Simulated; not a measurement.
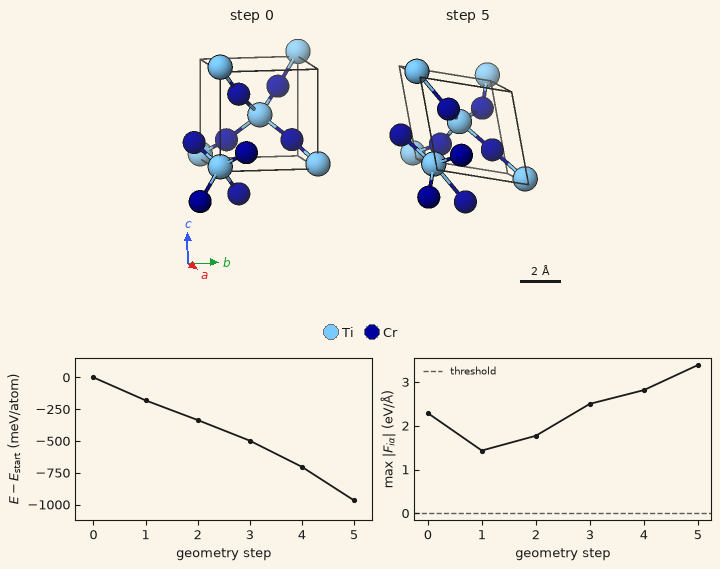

First and last geometry of a relaxation of solid TiCr2 (built on the cuprite_224 type) (coarse preliminary run), with the history of the run. A ball-and-stick model of the cell of the calculation, seen slightly off an axis.

The calculation used DFT PBE, scalar-relativistic, plane waves, PAW. Set-up: plane-wave cutoff 420 eV; k-point mesh 6 × 6 × 6; occupations gaussian; smearing width 0.1 eV; collinear spin; cell and atoms relaxed; force threshold 0.015 eV/Å; at most 120 steps.

> Did the run converge, and what did it change?

The relaxation stopped without meeting its thresholds, so the last structure isn't shown to be converged. A Cr atom moves most relative to the cell: 0.69 Å along [3 1 −1]. Largest moves by element: Cr 0.69 Å, Ti 0.43 Å. The drawn cell changes as follows: a 5.031 → 4.676 Å (−7.1 %), b 5.061 → 4.787 Å (−5.4 %), c 5.057 → 4.815 Å (−4.8 %), α 90.1° → 111.1°, β 90.2° → 89.5°, γ 92.0° → 89.0°; the volume changes by −21.9 %. Near-neighbour distances that change, for instance: Ti–Ti 4.038 → 2.899 Å, Cr–Ti 3.807 → 2.902 Å, Cr–Cr 3.387 → 2.546 Å, Cr–Cr 3.413 → 2.655 Å. Among the angles between lasting bonds that change: Ti–Cr–Ti 162.8° → 120.2°, Cr–Ti–Cr 124.8° → 162.6°, Ti–Cr–Ti 176.1° → 143.5°. The space group stays P1 (No. 1). The energy falls by 966 meV per atom in 5 geometry steps. Largest force component: 2.3 eV/Å at the start, 3.4 eV/Å at the end. Pressure: 1.10 GPa at the start and 2.71 GPa at the end. The program noted that the starting moments weren't kept.

Run time: the PBE cell relaxation behind this (6 atoms in its input) lasted 19 min of wall time on one thread of AMD EPYC 9B45 (Zen 5), with a peak memory of 1.5 GiB. Launch command: `dft run input.yaml --threads 1 --pin off --max-ram 2560MiB --backend cpu --events-out ev --progress --plain --runs-dir out`. The host was shared with other jobs. The program was a development build.
